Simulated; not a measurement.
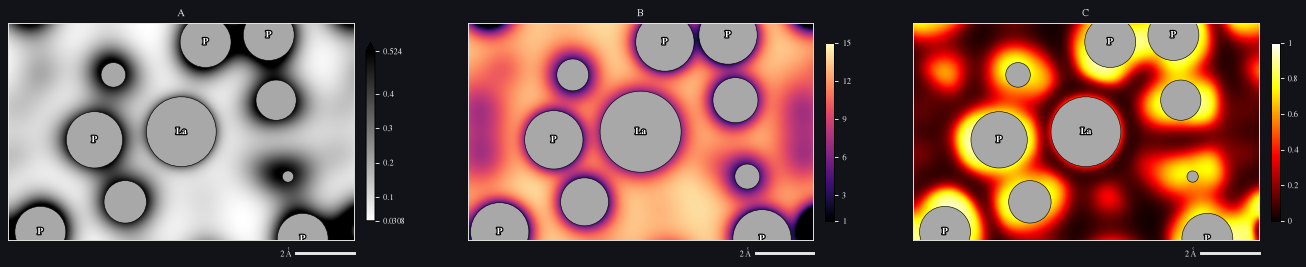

LaP$_{5}$: 3 fields on the (011̄) plane of the conventional cell, with unlabelled colour scales. Grey discs cover the atomic cores.

Space group Cm; a structure from a database of computed crystals, not necessarily the ambient phase; a generated structure, not necessarily the stable one.

The calculation used DFT PBE, scalar-relativistic, plane waves, PAW.

### The panels show electron localisation function, electrostatic potential energy of an electron and valence pseudo-density in some order. Assign them.

Panel A: valence pseudo-density. Panel B: electrostatic potential energy of an electron (low next to the atoms, rising into the space between them). Panel C: electron localisation function. From the grid: P–P (2.20 Å): ρ is about 0.78 e/Å³ halfway; the ELF peaks at about 0.90 between the atoms. La–P (3.02 Å): the density is about 0.23 e/Å³ at the midpoint; the ELF peaks at about 0.85 in the valence shell of P, 0.8 Å from its nucleus, and drops to about 0.20 between the two atoms.

Time and hardware: the PBE single point behind this (6 atoms in its input) took 7.5 min (wall time) on one thread of Intel Xeon at 2.5 GHz (Skylake/Cascade Lake), with a peak memory of 1 GiB. The host was shared, so the time is rough. The program was a development build.
